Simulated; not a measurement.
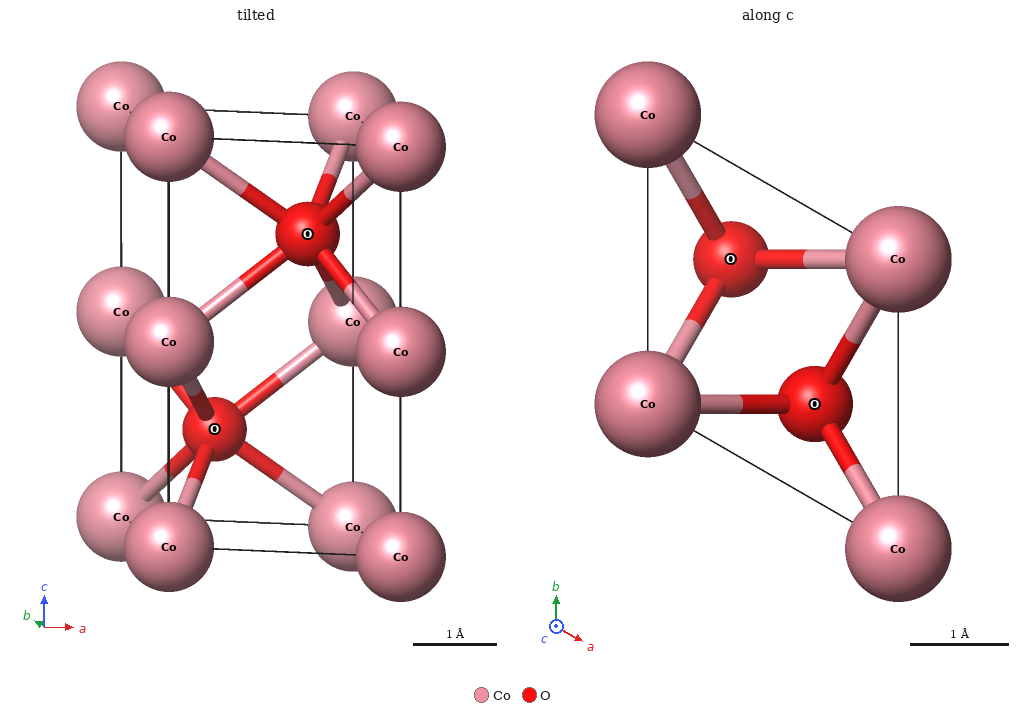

The figure gives a ball-and-stick picture of the atoms, viewed slightly off an axis and along the c axis. The wireframe shows the unit cell. Cell: a = 2.97 Å, b = 2.97 Å, c = 5.02 Å, α = 90.00°, β = 90.00°, γ = 120.00°.

It goes back to a structure type filled with these elements by a generator (whether the compound takes this form wasn't checked). Earlier steps of the study, as a rule a relaxation of our own, may have changed the cell and positions, so they can lie some per cent off the listed ones. The program was used for an electronic-structure calculation on it.

### Describe the crystal.

The material is CoO. Strictly the space group is P-3m1 (No. 164, within 0.01 Å). It is a distorted form of a primitive hexagonal structure, space group P6_3/mmc (No. 194) within 0.25 Å: nickel arsenide (NiAs) type. It has 4 atoms to the cell (2 Co, 2 O). The neighbours of Co are six O in an octahedral arrangement at about 2.1 Å. O is coordinated by six Co in a distorted trigonal prismatic arrangement at about 2.1 Å. Some metal-metal contacts may not be counted. The bonds build a three-dimensional framework.

Setup: DFT PBE+U, scalar-relativistic, plane waves, PAW; plane waves up to 420 eV, Brillouin-zone sampling on a 12×12×6 mesh, Gaussian smearing of 0.05 eV, U_eff = 3.30 eV on Co d, collinear spins.

### Which atoms carry magnetic moments in this run, and how do they order?

The state reached is antiferromagnetic. Sizes: Co 2.5 μB; net moment 0.0 μB in the run's cell of 4 atoms.

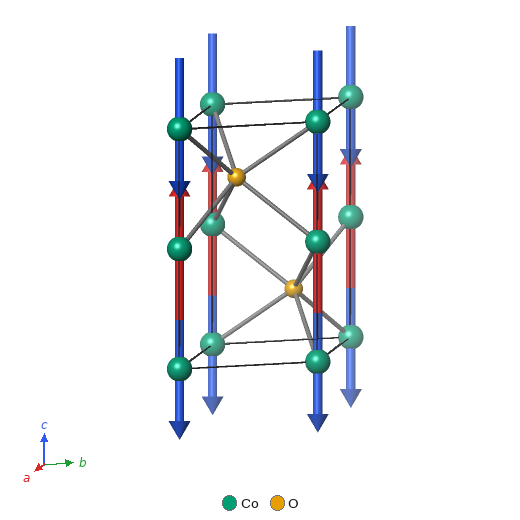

Site moments above 0.25 μB as arrows, small induced ones on non-metal atoms left out (red along the largest or up, blue against, purple across). The run's cell of 4 atoms is drawn.

### How large a gap does the method give, if there is one?

A semiconductor at this level, with a gap of 1.65 eV on the k-mesh.

### Does the calculation find this structure at rest?

No. The largest force is 0.35 eV/Å, on O. The pressure is 9.1 GPa, so the cell would expand. The stress isn't hydrostatic: its largest component is 16.3 GPa in size.

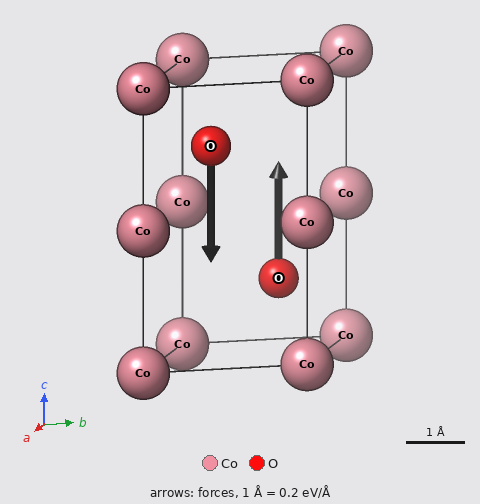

The forces as arrows. The run's cell of 4 atoms is drawn.

Run time: the run behind this (4 atoms in its input, 3 SCF iterations) took 7.4 s of wall time on 2 threads of Arm Neoverse V1, with a peak memory of 0.51 GiB. Launch command: `dft run input.yaml --threads 2 --pin off --max-ram 2662MiB --backend cpu --events-out ev --progress --plain --runs-dir out`. The host was shared, so the time is rough. The program was a development build.
